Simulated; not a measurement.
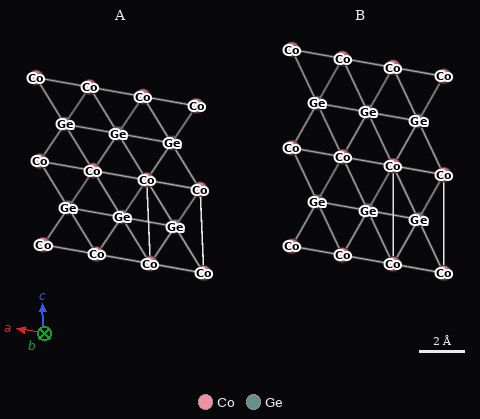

Two geometries of solid CoGe (built on the CuPt (L1 type), drawn at one scale. One is the start of a relaxation, the other its converged end. Style: ball-and-stick. Shown: the reduced cell, repeated 3 × 1 × 2 with one cell outlined, along the b axis. Lengths and directions refer to the drawn axes.

Computed with DFT PBEsol, scalar-relativistic, plane waves, PAW. Set-up: plane-wave cutoff 420 eV; k-point mesh 18 × 18 × 18; occupations gaussian; smearing width 0.1 eV; collinear spin; cell and atoms relaxed; force threshold 0.01 eV/Å; at most 80 steps.

> Which geometry has the lower energy?

Structure A is the relaxed one. After 7 accepted moves (10 points after the start) the energy has fallen by 287 meV per atom. All forces vanish by symmetry, so only the cell relaxes. The pressure goes from −6.63 to 0.00 GPa. At 3 points the geometry stayed and the basis and grid were re-selected for the new cell (energy shift of 0.7 meV per atom at most each time). The atoms keep their places relative to the cell (all moves are under 0.005 Å). Cell: a = b 2.642 → 2.791 Å (+5.7 %), c 4.576 → 3.978 Å (−13.1 %), α 73.2° → 69.5°, β 73.2° → 69.5°. Volume −5.9 %. Some distances before and after: Co–Ge 2.642 → 2.430 Å, Co–Co 2.642 → 2.791 Å, Ge–Ge 2.642 → 2.791 Å. The space group stays R-3m (No. 166).

Timing: a run of the PBEsol cell relaxation behind this (2 atoms in its input) needed 4.6 min of wall time on one thread of Intel Xeon 6975P-C (Granite Rapids), with a peak memory of 0.83 GiB. Command: `dft run input.yaml --threads 1 --pin off --max-ram 2560MiB --backend cpu --events-out ev --progress --plain --runs-dir out`. The host was shared, and the program was a development build.
